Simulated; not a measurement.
## Run report: GaAs, Wannier-function calculation

GaAs (2 atoms in the cell), computed with maximally localised Wannier functions of PBE bands, plane waves, PAW, no spin polarisation.

The structure was built on a prototype by a generator. The geometry comes from this level: r2SCAN. It belongs to a series of runs on one base structure; here: anion s p. Figures and captions count atoms from 1; the log counts them from 0 in places.

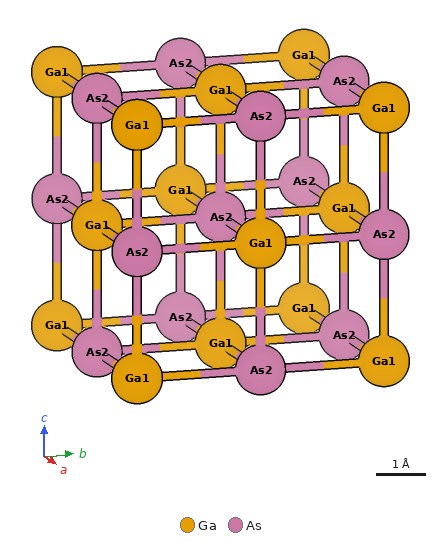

Fig. 1: The structure (ball-and-stick view of the cell 4 times as large as that of the calculation, set on its symmetry axes, seen slightly off an axis; atoms are numbered from 1 in the order of the input). An atom can appear more than once, as a periodic image. Near neighbours in the periodic cell (some may lie outside the picture): Ga has 6 As at 2.66 Å; As has 6 Ga at 2.66 Å.

### Summary

- outcome: converged
- space group (tolerance 0.01 Å): Fm-3m (225)
- electrons treated: 28
- free energy: −8639.1985 eV
- total spread of the Wannier functions: 9.003 Å²
- Fermi energy: 10.779 eV
- band gap: none (metallic)
- hardware: 4 threads of Arm Neoverse V2, 24 GiB of memory available, shared host
- wall time: 0.95 s (CPU time 3.1 s)
- peak memory: 0.23 GiB

### Input
```yaml
crystal:
  lattice:
    - [0.0, 2.6645247173, 2.6645247173]
    - [2.6645247173, 0.0, 2.6645247173]
    - [2.6645247173, 2.6645247173, 0.0]
  atoms:
    - { symbol: Ga, position: [0.0, 0.0, 0.0] }
    - { symbol: As, position: [0.5, 0.5, 0.5] }
kpoints:
  mp_grid: { grid: [6, 6, 6] }
  band_path:
    path:
      - [[0.0, 0.0, 0.0], [0.5, 1.195187832143e-35, 0.5], [0.625, 0.25, 0.625]]
      - [[0.375, 0.375, 0.75], [0.0, 0.0, 0.0], [0.5, 0.5, 0.5], [0.5, 0.25, 0.75], [0.5, 1.195187832143e-35, 0.5]]
    npoints: 10
hamiltonian:
  xc: pbe
scf:
  occupations: { method: fermi_dirac, width: 0.02 }
  n_extra_bands: 6
output:
  forces: false
  stress: false
  eigenvalues: true
  wannier:
    kmesh: [4, 4, 4]
    projections: [{ species: As, l: s, shell: 4 }, { species: As, l: p, shell: 4 }]
    minimise: true
    write_hr: true
    conv_tol: 1.0e-08
    max_iter: 3000
  write_density: true
  write_potential: true
  elf: true
  volumetric_format: npy
```

### File wannier.win
```
! dft wannier90 interface
! projections by site (counted from 0) and shell: 1 4S, 1 4P
! states of the run's bands (counted from 1): 11-11, combinations of 12-15
! their least projectability: 0.7812
num_bands = 4
num_wann  = 4
num_iter  = 2000
conv_tol = 1e-8
conv_window = 5
guiding_centres = true
write_hr = true

begin unit_cell_cart
Ang
                      0.0             2.6645247173             2.6645247173
             2.6645247173                      0.0             2.6645247173
             2.6645247173             2.6645247173                      0.0
end unit_cell_cart

begin atoms_frac
Ga                       0.0                      0.0                      0.0
As                       0.5                      0.5                      0.5
end atoms_frac

mp_grid = 4 4 4
```

Run as:
```bash
dft run input.yaml --threads 4 --pin off --max-ram 3686MiB --backend cpu --events-out ev --progress --plain --runs-dir out
```

### What the program printed
```
scf.n_extra_bands = 6 over 14 filled bands (N_el = 28.0): the run solves 20 bands
Engine: dft, aarch64-unknown-linux-gnu
Pseudopotentials: kind: paw
Pseudopotential: Ga, paw, valence charge 13, recommended cutoff 420 eV (normal), Ga.paw
Pseudopotential: As, paw, valence charge 15, recommended cutoff 420 eV (normal), As.paw
Functional definition: PBE
  parameter kappa = 0.804
  parameter beta = 0.06672455060314922
  exchange = pbe_x(kappa = kappa, mu = beta*pi^2/3)
  correlation = pbe_c(beta = beta)
Crystal: 2 atoms, lattice volume = 37.835 Å³
Basis set: ecut = 420 eV, 725 PW (Γ)
Bands: 20, of which v1, the nominal top of the filled ones, is band 14 counted from 1 (13 counted from 0)
Symmetry: 48 space group operations
Space group: Fm-3m (ITA 225), of the structure as read, at distance tolerance 3.4e-5 Å
k-points: 16 of 216
Non-local potential: Ga, projectors of the file, l = 0: 2, l = 1: 2, l = 2: 3, l = 3: 1
Non-local potential: As, projectors of the file, l = 0: 2, l = 1: 2, l = 2: 3, l = 3: 1
PAW form: soft (Blöchl's): semilocal exchange-correlation on the pseudo side does not see the compensation charge
PAW one-centre angular grid: Ga, 590 points (default); XC on 64 Gauss nodes
PAW one-centre angular grid: As, 590 points (default); XC on 64 Gauss nodes
Initial density: superposition of atomic densities (neutral atoms: chi_scale 0, normalization atom), corrected by the library's trained network
Initial wavefunctions: pseudopotential atomic-orbital guess
Functional: x = pbe(κ = 0.804, μ = 0.2195149727645171), c = pbe(β = 0.06672455060314922)
SCF iter   1: F=—  HF=-8639.198812 eV  |F-HF|=—  |Δ(HF+E_count)|=         —  Δρ=6.59e-4  dr2=1.69e-4  ethr=1.77e-3  ⟨swp⟩=6.0  Hψ=1475  notcnv=0  defer=1
preconditioner: auto → none  [insulator: Δε(μ)=0.074 eV  Ē_g=17.461 eV  σ=0.020 eV  W_gap=0.69  n_scr=14 (ndim 8)  ℏωp=25.6 eV  f_vac=0.000  D(μ)=1.71/eV (n_scr^D=14)  ε∞_Penn≈3.2]
SCF iter   2: F=—  HF=-8639.198422 eV  |F-HF|=—  |Δ(HF+E_count)|=   3.90e-4  Δρ=3.43e-4  dr2=3.30e-5  ethr=6.05e-7  ⟨swp⟩=2.2  Hψ=634  notcnv=0  defer=9
SCF iter   3: F=—  HF=-8639.198453 eV  |F-HF|=—  |Δ(HF+E_count)|=   3.11e-5  Δρ=1.21e-4  dr2=2.90e-6  ethr=1.18e-7  ⟨swp⟩=2.0  Hψ=522  notcnv=0  defer=9
SCF iter   4: F=—  HF=-8639.198462 eV  |F-HF|=—  |Δ(HF+E_count)|=   8.46e-6  Δρ=3.36e-5  dr2=1.73e-7  ethr=1.03e-8  ⟨swp⟩=2.0  Hψ=522  notcnv=0  defer=9
iter 5 did not close the SCF: its close was put off for the readings that it lacked (scf_convergence_deferred on its scf_iter line)
SCF iter   5: F=-8639.198462 eV  HF=-8639.198462 eV  |F-HF|=5.77e-9  |Δ(HF+E_count)|=   5.51e-7  Δρ=1.01e-5  dr2=2.43e-8  ethr=6.19e-10  ⟨swp⟩=2.4  Hψ=497  notcnv=0  defer=9
SCF iter   6: F=-8639.198462 eV  HF=-8639.198462 eV  |F-HF|=7.62e-10  |Δ(HF+E_count)|=   2.13e-8  Δρ=4.32e-6  dr2=2.84e-9  ethr=8.67e-11  ⟨swp⟩=3.9  Hψ=1092  notcnv=0
SCF 1 converged in 6 iterations: F = -8639.198462 eV  dr2 = 2.84e-9
  greatest PAW one-centre occupation: 0.999 electrons in one spin orbital (limit 2), on the As atom at site 1 (counted from 0), in its partial waves of l = 2
```

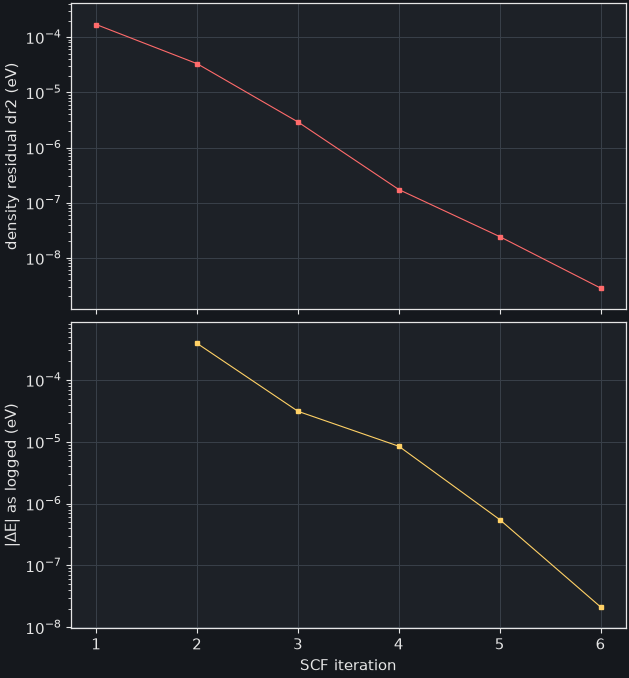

Fig. 2: Convergence of the self-consistent field: density residual dr2 and size of the energy change against the SCF iteration. The residual falls at every step.

```
NSCF: frozen V_eff on 62 k-points
NSCF: frozen V_eff on 11 k-points
the Wannier pass solved 11 of the 64 points of its mesh, and has the states at the others by symmetry: states obtained by the crystal's operations at points that were solved too leave a residual of 2.31e-13 eV (read by the count's bands and the next), within 6.67e-6 eV
NSCF: frozen V_eff on 11 k-points
the Wannier pass solved 11 of the 64 points of its mesh, and has the states at the others by symmetry: states obtained by the crystal's operations at points that were solved too leave a residual of 2.26e-13 eV (read by the count's bands and the next), within 6.67e-6 eV
SCF converged after 6 iterations
Free energy (F): -8639.198462 eV
Harris-Foulkes:  -8639.198462 eV  (|F-HF|=7.62e-10)
Internal energy: -8639.196163 eV  (E = F + TS)
E sigma→0 (E₀):  -8639.197313 eV
Entropy (-TS):   -0.002299 eV (-1.150 meV/atom)
Fermi energy:    10.778514 eV
--- Per-component energies (eV) ---
  E_band       = -245.138907
  E_kinetic    = 218.795692
  E_local      = -3348.148688  (includes V_loc(G=0)·N_el)
  E_nonlocal   = -246.187078
  E_hartree    = 1723.240097
  E_xc         = -148.500930
  E_vxc        = -137.507912  (∫ρ·V_xc dr)
  E_paw        = -3823.615206  (= ΣΔE_a)
  E_vpaw       = -178.572834  (= ΣTr[D̂ρ^β])
  E_aug_tail   = -0.000148  (compensation charges beyond the density's cutoff)
  E_ewald      = -3014.779901
  E_smearing   = -0.002299  (= −TS)
  E_closure    = 0.000000  (closes the sum)
  Σ components = -8639.198462   (vs F -8639.198462, Δ=0.00e0)
--- Band table (eV; the first three rows and the last of 16) ---
  k-point 0: bands = ["-24.6443", "-24.6443", "-24.6371", "-24.6371", "-24.6371", "-4.1846", "-4.1846", "-4.1664", "-4.1664", "-4.1664", "-2.6698", "10.7274", "10.7274", "10.7274", "10.8500", "18.0210", "18.0210", "18.0210", "18.4389", "18.4389"]
  k-point 1: bands = ["-24.6443", "-24.6443", "-24.6369", "-24.6366", "-24.6366", "-4.1926", "-4.1926", "-4.1678", "-4.1591", "-4.1591", "-2.2889", "7.5971", "10.7120", "10.7120", "13.0107", "16.4627", "16.4627", "16.8208", "18.4770", "18.9478"]
  k-point 2: bands = ["-24.6443", "-24.6443", "-24.6365", "-24.6355", "-24.6355", "-4.2107", "-4.2107", "-4.1726", "-4.1421", "-4.1421", "-1.2267", "4.5519", "10.8020", "10.8020", "13.4444", "14.4615", "14.4615", "15.6004", "20.3876", "21.2735"]
  k-point 15: bands = ["-24.6455", "-24.6431", "-24.6371", "-24.6346", "-24.6334", "-4.3356", "-4.1842", "-4.1748", "-4.1384", "-4.1179", "0.7667", "5.2048", "5.5369", "6.9522", "11.4486", "16.3443", "16.7596", "20.6029", "21.5831", "23.3252"]
Wannier search: line search 1 of at most 3000: gauge-dependent spread (as the search counts it) 3.1125345 Å², largest recent change 2.3e-1 Å² and fall left 1.6e-3 Å² against conv_tol 1.0e-8 Å², 0 stops escaped
```

### File v_z.tsv
```
# z_ang	v_es[eV]	v_tot[eV]
# format = dft-planar-average/11
# xc	pbe
# density_cutoff_ev	1680
# datasets	Ga=:simpson_from_first_knot:soft	As=:simpson_from_first_knot:soft
# lattice	0.000000000	2.664524717	2.664524717
# lattice	2.664524717	0.000000000	2.664524717
# lattice	2.664524717	2.664524717	0.000000000
# sites	2
# site	31	0.000000000	0.000000000	0.000000000
# site	33	2.664524717	2.664524717	2.664524717
0.000000	6.382846e0	-4.032509e0
0.139563	6.424577e0	-3.978580e0
0.279126	6.546304e0	-3.817532e0
0.418690	6.734113e0	-3.562851e0
0.558253	6.951324e0	-3.259563e0
0.697816	7.088205e0	-3.044990e0
0.837379	7.107795e0	-2.995605e0
0.976943	7.131260e0	-3.003293e0
1.116506	7.280154e0	-2.943703e0
1.256069	7.573531e0	-2.798960e0
1.395632	8.005567e0	-2.545859e0
1.535195	8.522619e0	-2.185423e0
1.674759	8.983104e0	-1.829351e0
1.814322	9.252481e0	-1.609512e0
1.953885	9.252481e0	-1.609512e0
2.093448	8.983104e0	-1.829351e0
2.233012	8.522619e0	-2.185423e0
2.372575	8.005567e0	-2.545859e0
2.512138	7.573531e0	-2.798960e0
2.651701	7.280154e0	-2.943703e0
2.791264	7.131260e0	-3.003293e0
2.930828	7.107795e0	-2.995605e0
3.070391	7.088205e0	-3.044990e0
3.209954	6.951324e0	-3.259563e0
3.349517	6.734113e0	-3.562851e0
3.489081	6.546304e0	-3.817532e0
3.628644	6.424577e0	-3.978580e0
```

### File wannier.spreads.toml
```
omega_i_ang2 = 7.254838713424583
omega_d_ang2 = 0.008422457744266273
omega_od_ang2 = 1.7398252676409045
omega_total_ang2 = 9.003086438809753
least_projectability = 0.7811850254522941
b_vectors_match_mmn = true
n_iter = 31
converged = true
rejected_fitted_steps = 0

[[wannier]]
r = [2.293336600548111, 3.0357127088990357, 3.0357125527369235]
spread = 2.250771461915477

[[wannier]]
r = [3.035712740594367, 3.035712614602837, 2.2933367232847237]
spread = 2.250771514242615

[[wannier]]
r = [2.2933369253693905, 2.293336610495483, 2.2933368121283677]
spread = 2.2507717063763764

[[wannier]]
r = [3.0357125953086483, 2.2933369045090357, 3.0357127909315054]
spread = 2.250771756275217

[[curvature_check]]
after_line_search = 9
omega_tilde_before_ang2 = 3.1102709058903635
krylov_steps = 31
lowest_ritz_value_ang2 = -3.1269830108858447
residual_ang2 = 6.884489922219716e-11
settled = true
first_negative_step = 2
curvature_along_ang2 = -1.733480848831838
angle_rad = 1.3913749473956791
omega_tilde_after_ang2 = 1.93515731115374
outcome = "escaped"

[[curvature_check]]
after_line_search = 31
omega_tilde_before_ang2 = 1.7482477253851707
krylov_steps = 29
lowest_ritz_value_ang2 = 0.21121159617720592
residual_ang2 = 2.610691639436512e-9
settled = true
outcome = "no-negative-curvature"
```

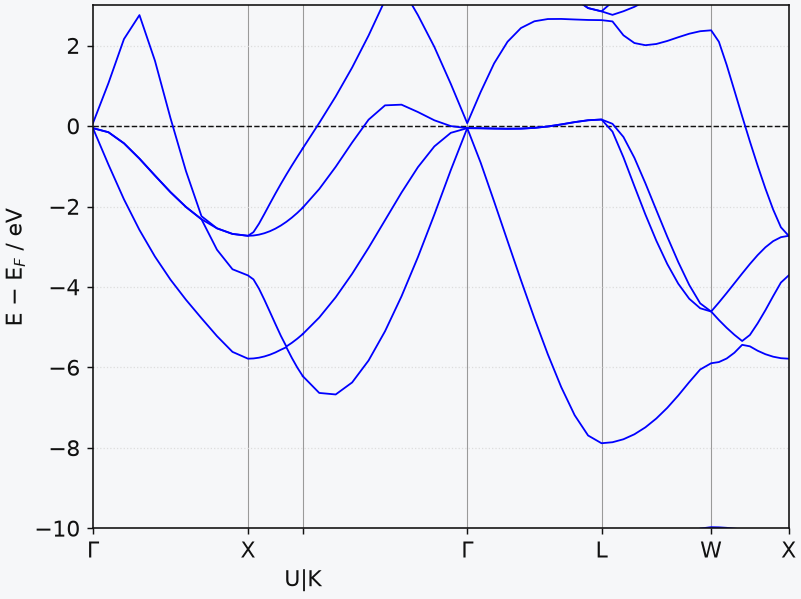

Fig. 3: Band structure along Γ–X–U|K–Γ–L–W–X, with energies from the Fermi level. Bands cross the Fermi level: a metal at this level of theory.

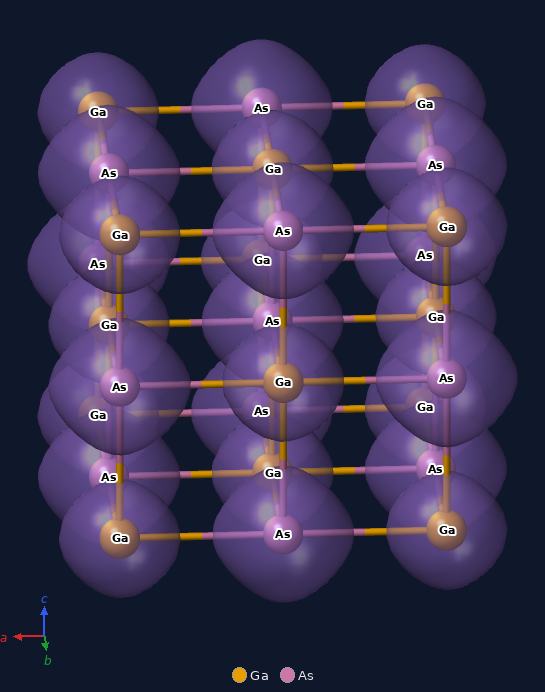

Fig. 4: Isosurface of the valence electron density at 0.4 e/Å³ (purple), seen at an oblique angle. Sticks mark near contacts. The outline is the cell set on symmetry axes. At this value the density breaks into separate islands; it holds about 80 % of the electrons treated as valence (semicore included). It is pinched off along the Ga–As (2.66 Å) contacts. On the grid the lowest density along these lines, outside the cores, is 0.32 e/Å³ (Ga–As, 2.66 Å). The fields are those of the smooth PAW valence density.

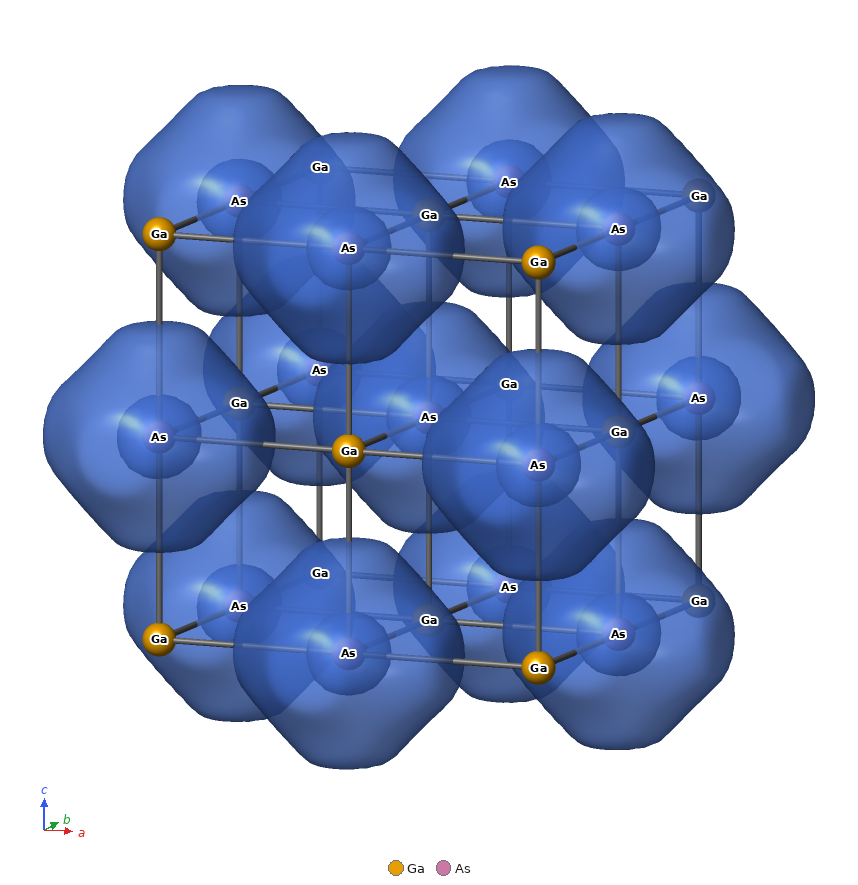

Fig. 5: Isosurface of the ELF at 0.45 (blue), seen slightly off an axis. Core shells and regions of very low density are left out. Sticks mark near contacts. The outline is the cell set on symmetry axes. Profiles from the grid: Ga–As (2.66 Å): the ELF is about 0.60 at the midpoint.

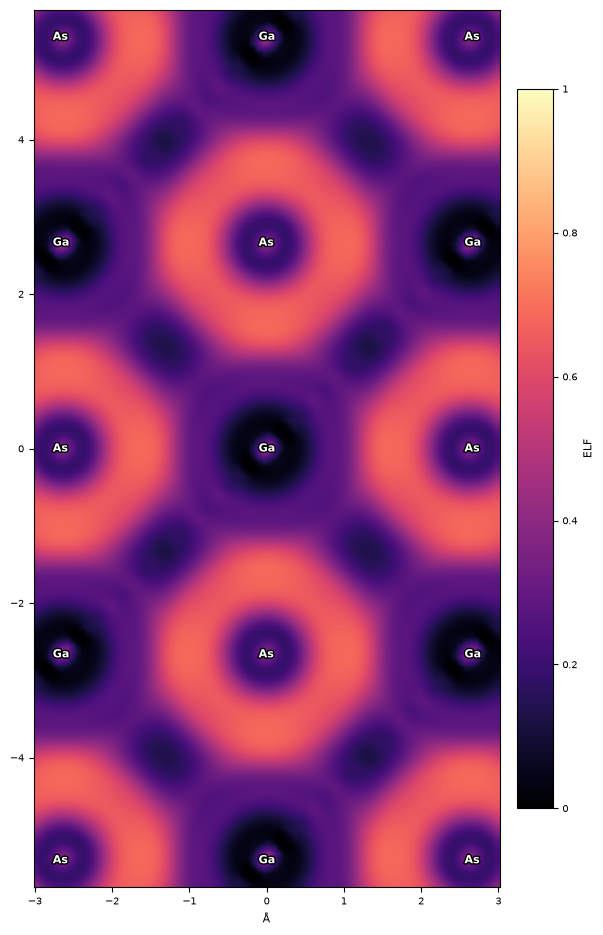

Fig. 6: ELF on the (001) plane of the conventional cell. The section cuts through Ga and As sites. Ga–As (2.66 Å): the ELF is about 0.60 at the midpoint. The strong features right at Ga lie inside the PAW spheres (semicore, d or f shells) and say nothing about bonding.
